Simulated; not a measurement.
## Run report: Ge, geometry relaxation (part 3 of 3)

Continued. System: Ge (16 atoms in the cell). Method: DFT PBE, scalar-relativistic, plane waves, PAW, no spin polarisation; cutoff 420 eV, 1×1×19 k-mesh, Gaussian smearing of 0.05 eV. It belongs to a series of runs on one base structure; here: (4,4) tube.

Geometry of the input (Å; fractional positions):
```
17.8000  0.0000  0.0000
0.0000  18.1000  0.0000
0.0000  0.0000  4.0438
Ge 0.7236  0.5589  0.5000
Ge 0.6157  0.6971  0.0000
Ge 0.4401  0.7199  0.5000
Ge 0.2996  0.6138  0.0000
Ge 0.2764  0.4411  0.5000
Ge 0.3843  0.3029  0.0000
Ge 0.5599  0.2801  0.5000
Ge 0.7004  0.3862  0.0000
Ge 0.7334  0.6325  0.0000
Ge 0.5698  0.7560  0.5000
Ge 0.3652  0.7296  0.0000
Ge 0.2396  0.5686  0.5000
Ge 0.2666  0.3675  0.0000
Ge 0.4302  0.2440  0.5000
Ge 0.6348  0.2704  0.0000
Ge 0.7604  0.4314  0.5000
```

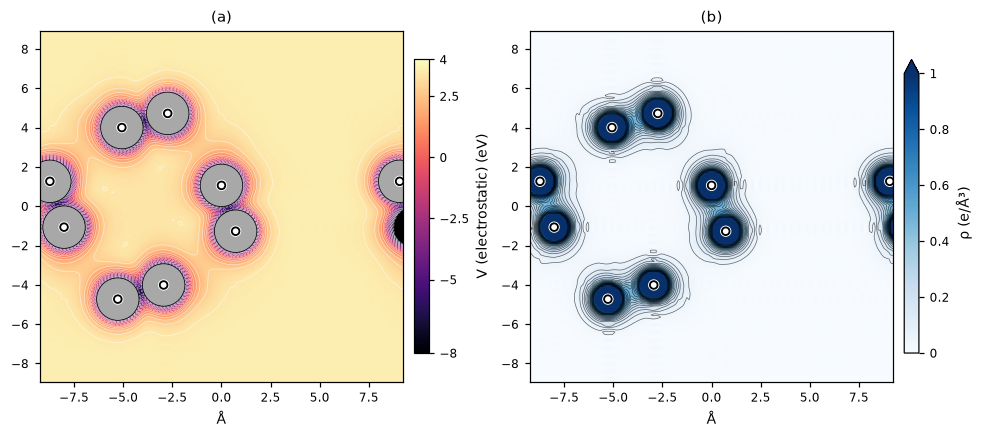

(a) electrostatic potential (local pseudopotential plus Hartree) felt by an electron; (b) valence electron density on the (001) plane of the calculation cell, a cut from vacuum to vacuum. Circles mark the nuclei in the plane (Ge). Grey discs, where drawn, cover atomic cores. Ge–Ge (2.44 Å): the density is about 0.48 e/Å³ at the midpoint. The density dies away to nearly zero in the vacuum.

Run time: the PBE cell relaxation behind this (16 atoms in its input) took 2.5 min of wall time on 4 threads of Intel Xeon Platinum 8375C (Ice Lake), with a peak memory of 4.4 GiB. Command: `dft run input.yaml --threads 4 --pin off --max-ram 11264MiB --backend cpu --events-out ev --progress --plain --runs-dir out`. The host was shared with other jobs. The program was a development build.
